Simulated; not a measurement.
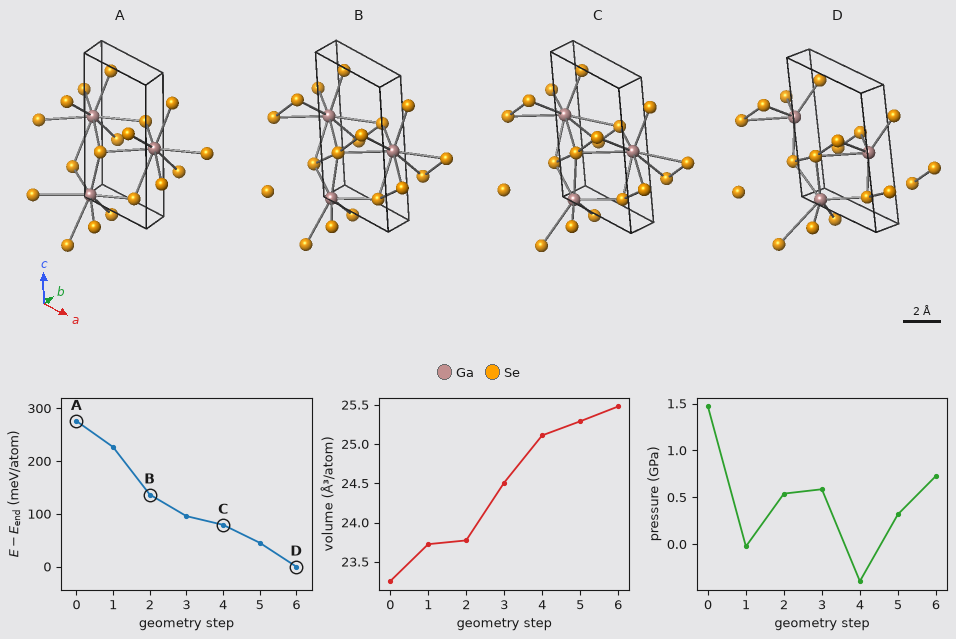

Frames of a relaxation of a crystal of GaSe2 (built on the fluorite_225 type) (coarse preliminary run), marked on the history of the run. A ball-and-stick model of the cell of the calculation, reduced to other axes, seen slightly off an axis. Lengths and directions refer to the drawn axes.

Theory: DFT PBE, scalar-relativistic, plane waves, PAW. (plane-wave cutoff 420 eV; k-point mesh 6 × 6 × 6; occupations gaussian; smearing width 0.1 eV; no spin polarisation; cell and atoms relaxed; force threshold 0.015 eV/Å; at most 120 steps)

Describe the path.

Answer. The run was cut off at its time limit before the relaxation converged, so the last structure is only a point on the way. The largest move relative to the cell is that of a Ga atom, 0.71 Å along [2 1 0]. By element the largest moves are Ga 0.71 Å, Se 0.56 Å. The drawn cell changes as follows: a 4.540 → 5.016 Å (+10.5 %), b 4.599 → 4.518 Å (−1.8 %), c 7.923 → 7.747 Å (−2.2 %), α 91.5° → 96.6°, β 106.6° → 111.9°, γ 116.6° → 105.0°; the volume changes by +9.6 %. Near-neighbour distances that change, for instance: Ga–Se 3.118 → 4.482 Å, Ga–Se 2.913 → 3.663 Å, Se–Se 3.154 → 2.414 Å, Se–Se 3.284 → 3.969 Å. New near contacts form: Se–Se (3.15 → 2.41 Å). Bond angles that change, for instance: Se–Ga–Se 171.4° → 144.7°, Se–Ga–Se 162.4° → 137.0°, Ga–Se–Ga 109.2° → 132.2°. The space group stays P1 (No. 1). The energy falls by 276 meV per atom in 6 geometry steps. The largest force component goes from 0.59 to 0.6 eV/Å. The pressure goes from 1.47 to 0.73 GPa. The run took 15 min on 1 thread of Intel(R) Xeon(R) Platinum 8259CL CPU @ 2.50GHz (Skylake/Cascade Lake), on a shared host, peak memory 0.87 GiB. From step 0 to 2: a Se atom moves most (0.29 Å), volume +2.2 %, energy −139 meV per atom. From step 2 to 4: a Se atom moves most (0.23 Å), volume +5.6 %, energy −57.4 meV per atom. From step 4 to 6: a Ga atom moves most (0.42 Å), volume +1.5 %, energy −79.3 meV per atom.

```
step  E − E(0), meV/atom  largest force component, eV/Å  pressure, GPa  volume, Å³/atom
   0                0.00                         0.5943           1.47           23.252
   1              -49.22                         0.6266          -0.02           23.724
   2             -139.21                         0.7311           0.54           23.772
   3             -180.11                         0.3639           0.59           24.508
   4             -196.59                         0.2528          -0.39           25.110
   5             -230.58                         0.3517           0.32           25.290
   6             -275.89                         0.6013           0.73           25.479
```
